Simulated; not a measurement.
SiC

Input

```
crystal:
  lattice:
    - [4.9139411842, 0.0, 0.0]
    - [-2.4569705921, 4.2555978982, 0.0]
    - [0.0, 0.0, 2.9952126677]
  atoms:
    - { symbol: Si, position: [0.6147602161, 0.0, 0.6666666667] }
    - { symbol: Si, position: [0.0, 0.6147602161, 0.3333333333] }
    - { symbol: Si, position: [0.3852397839, 0.3852397839, 0.0] }
    - { symbol: C, position: [0.3722391761, 0.0, 0.1666666667] }
    - { symbol: C, position: [0.0, 0.3722391761, 0.8333333333] }
    - { symbol: C, position: [0.6277608239, 0.6277608239, 0.5] }
basis:
  ecutwfc: 420
kpoints:
  mp_grid: { grid: [6, 6, 10] }
  band_path:
    path:
      - [[0.0, 0.0, 0.0], [0.5, 0.0, 0.0], [0.33333333, 0.33333333, 0.0], [0.0, 0.0, 0.0], [0.0, 0.0, 0.5], [0.5, 0.0, 0.5], [0.33333333, 0.33333333, 0.5], [0.0, 0.0, 0.5]]
      - [[0.5, 0.0, 0.5], [0.5, 0.0, 0.0]]
      - [[0.33333333, 0.33333333, 0.5], [0.33333333, 0.33333333, 0.0]]
    npoints: 14
hamiltonian:
  xc: pbe
scf:
  occupations: { method: gaussian, width: 0.02 }
  n_extra_bands: 15
output:
  forces: true
  stress: true
  eigenvalues: true
  populations: true
  dos: { projected: true, de: 0.02, nscf_kmesh: { grid: [9, 9, 15] } }
  bader: true
  write_density: true
  write_potential: true
  elf: true
  volumetric_format: npy
```

Launched as:

```sh
dft run input.yaml --threads 1 --pin off --max-ram 2560MiB --backend cpu --events-out ev --progress --plain --runs-dir out
```

Below, planes, directions and counts refer to the conventional cell (a = 4.91 Å, b = 4.91 Å, c = 3.00 Å, α = 90.00°, β = 90.00°, γ = 120.00°).

Space group P3₂21; a structure generated by program, which may or may not match a known phase.

Computed with DFT PBE, scalar-relativistic, plane waves, PAW.

Question: What will maps of the valence pseudo-density and electron localisation function show?

Answer: Si–C (1.93 Å): ρ is about 0.83 e/Å³ halfway; the ELF peaks at about 0.95 between the atoms: localised, covalent bonding.
Bader's partition of the density gives Si +2.68 and C −2.68 e.

Question: Does the calculation make it a metal, or give it a gap?

Answer: It is gapped, with a Kohn–Sham gap of 1.2 eV at the computed k-points (the band edges may lie off the mesh, which would make the gap smaller).

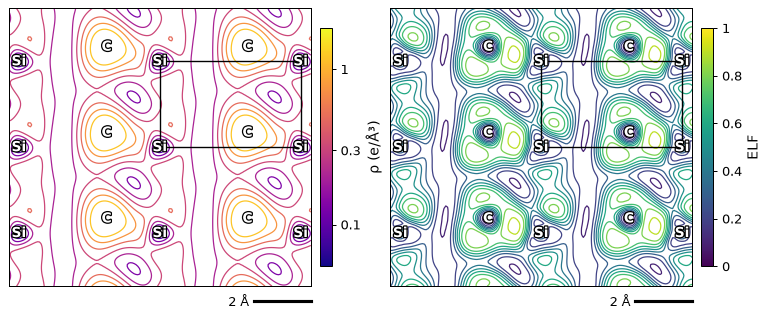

Computed valence pseudo-density and electron localisation function on the (100) plane of the conventional cell, in this order. 

The PBE single point behind this (6 atoms in its input) took 2 min of wall time on one thread of Arm Neoverse V1, with a peak memory of 0.38 GiB. The host was shared with other jobs. The program was a development build.
